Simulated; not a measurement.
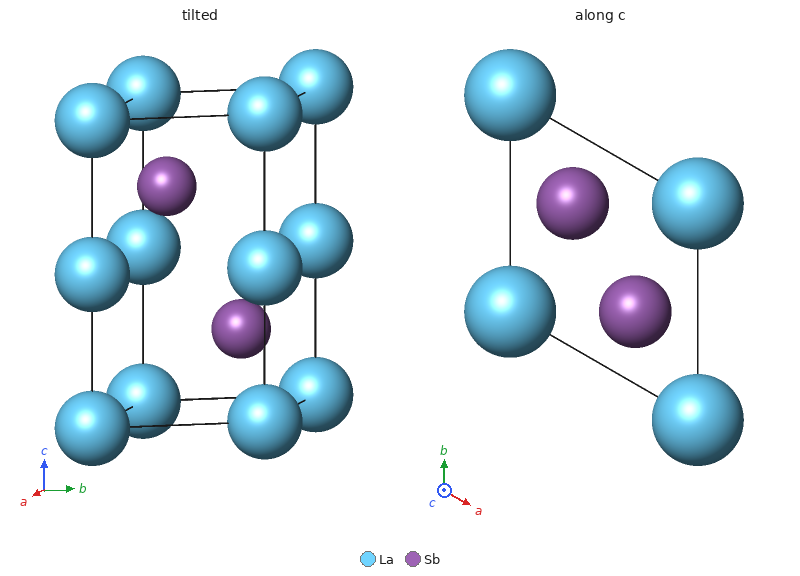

Shown here is a spheres-only view of the crystal, taken slightly off an axis and along the c axis. The edges of the conventional unit cell are marked. Cell: a = 4.57 Å, b = 4.57 Å, c = 8.04 Å, α = 90.00°, β = 90.00°, γ = 120.00°.

The structure comes from a structure type filled with these elements by a generator (whether the compound takes this form wasn't checked). Earlier steps of the study may have refined or changed the cell and positions. A calculation with the program used it as input.

Question: What structure is drawn here?

Answer: The material is LaSb. Its lattice is primitive hexagonal, its space group P6_3/mmc (No. 194). It adopts the structure known as nickel arsenide (NiAs) type. The cell has 4 atoms, namely 2 La, 2 Sb. The coordination shell of La holds six Sb in an octahedral arrangement at about 3.3 Å. The Sb atoms are each bonded to six La in a distorted trigonal prismatic arrangement at about 3.3 Å.

Method: DFT PBE, scalar-relativistic, plane waves, PAW; wavefunction cutoff 420 eV, k-points on a 12×12×6 grid, Gaussian smearing of 0.1 eV, no spin polarisation.

Question: What does the calculation say: metal or gapped?

Answer: A metal: bands cross the Fermi level.

Question: How charged are the atoms, by the Bader scheme?

Answer: La +1.49 e; Sb -1.49 e.

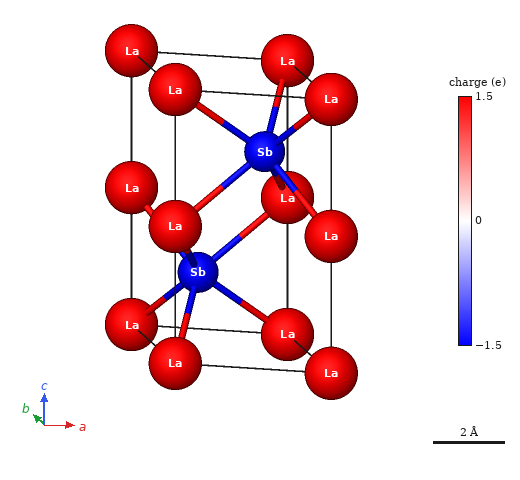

The atoms coloured by those charges. The run's cell of 4 atoms is drawn.

Question: Does the calculation find this structure at rest?

Answer: Yes. All forces vanish to within 0.01 eV/Å. The pressure is 0.0 GPa, close to zero.

Time and hardware: the PBE single point behind this (4 atoms in its input) took 72 s on one thread of Arm Neoverse V2, with a peak memory of 0.71 GiB. The command was `dft run input.yaml --threads 1 --pin off --max-ram 2560MiB --backend cpu --events-out ev --progress --plain --runs-dir out`. The host was shared with other jobs. The program was a development build.
